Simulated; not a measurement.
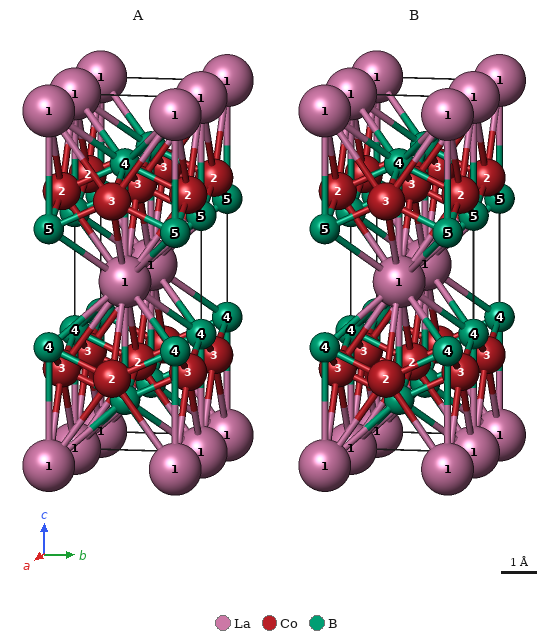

Two geometries of a crystal of LaCo2B2 (built on the ThCr2Si2 type): one is the relaxed structure, the other was perturbed away from it. The picture is a ball-and-stick view of the conventional cell (2 times the calculation's cell), repeated 2 × 1 × 1 with one cell outlined, seen slightly off an axis. Lengths and directions refer to the drawn axes.

Computed with DFT PBE, scalar-relativistic, plane waves, PAW. Settings: plane-wave cutoff 420 eV; k-point mesh 10 × 10 × 10; occupations gaussian; smearing width 0.05 eV; collinear spin.

Question: Which is the distorted one, and what does the distortion cost?

Answer: Structure A is the perturbed one. The cell is strained by +3.0 % along b and none across it (volume +3.0 %), the atoms keeping their fractional coordinates. No relaxation follows. Some distances before and after: B–Co 1.990 → 1.990 to 2.039 Å, B–La 3.068 → 3.100 Å, Co–La 3.134 → 3.134 to 3.165 Å. The space group (tolerance 0.01 Å) goes from I4/mmm (No. 139) to Immm (No. 71). Energy change: +11.5 meV per atom. Pressure: 0.0 GPa before, −4.8 GPa after. The principal stresses (compression positive) are −9.0 GPa along b and −2.7 GPa across it. The largest forces, 0.18 eV/Å, act on B4 and B5; on B4 it points along −c.

Wall time of the runs with 5 atoms in the input: PBE single point, 13 s; PBE cell relaxation, 76 s. They ran on 4 threads of Intel Xeon Platinum 8488C (Sapphire Rapids). Launch command: `dft run input.yaml --threads 4 --pin off --max-ram 8192MiB --backend cpu --events-out ev --progress --plain --runs-dir out`. This isn't a like-for-like benchmark. The hosts were shared with other jobs. The program was a development build.
